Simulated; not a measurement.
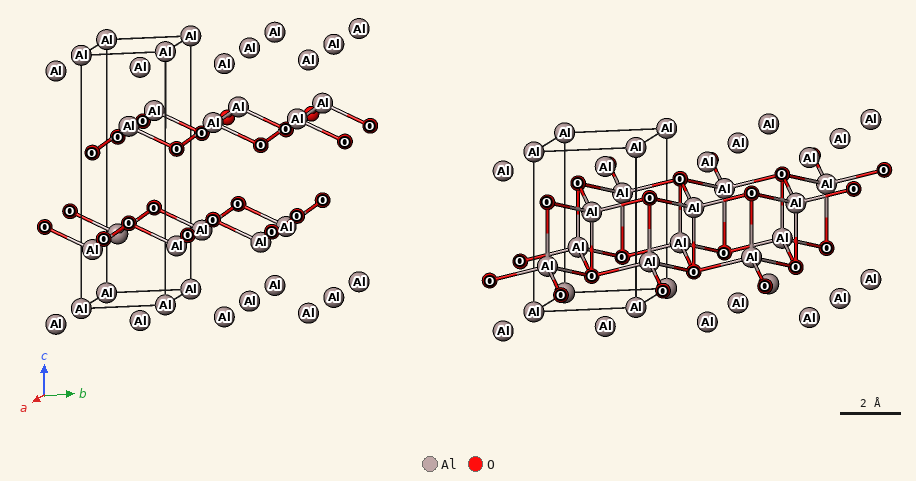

Two geometries of solid Al3O2 (built on the A-type sesquioxide_164 type) (coarse preliminary run), drawn at one scale. One is the start of a relaxation, the other its converged end. The picture is a ball-and-stick view of the cell of the calculation, repeated 2 × 3 × 1 with one cell outlined, seen slightly off an axis.

Method: DFT r2SCAN, scalar-relativistic, plane waves, PAW. Settings: plane-wave cutoff 500 eV; k-point mesh 6 × 6 × 4; occupations gaussian; smearing width 0.1 eV; no spin polarisation; cell and atoms relaxed; force threshold 0.04 eV/Å; at most 70 steps.

Which one is relaxed?

The left one is the relaxed one. Case: anti-A-type sesquioxide type (P-3m1, No. 164). The largest moves relative to the cell, 0.89 Å, are those of O atoms. By element the largest moves are O 0.89 Å, Al 0.74 Å. The drawn cell changes as follows: a = b 3.522 → 2.904 Å (−17.5 %), c 5.480 → 8.674 Å (+58.3 %); the volume changes by +7.6 %. Near-neighbour distances that change, for instance: Al–O 2.192 → 3.323 Å, Al–O 2.121 → 1.809 Å. Near contacts open: Al–O (2.19 → 3.32 Å). Among the angles between lasting bonds that change: O–Al–O 112.3° → 106.8°, Al–O–Al 112.3° → 106.8°. The space group stays P-3m1 (No. 164). Over 19 accepted moves (23 points after the start) the energy falls by 1773 meV per atom. The largest force component goes from 0.95 to 0.0068 eV/Å. Pressure: 15.10 GPa at the start and 0.14 GPa at the end. The line search rejected the trial steps at points 13, 21 of the run, counted from 0. The SCF was repeated twice at an unchanged geometry on a basis and grid sized afresh for the cell, which shifted the energy by 68.0 meV per atom at most.

Cost: the r2SCAN cell relaxation behind this (5 atoms in its input) took 2 min of wall time on one thread of Arm Neoverse V2, with a peak memory of 0.47 GiB. The command was `dft run input.yaml --threads 1 --pin off --max-ram 2560MiB --backend cpu --events-out ev --progress --plain --runs-dir out`. The host was shared, and the program was a development build.
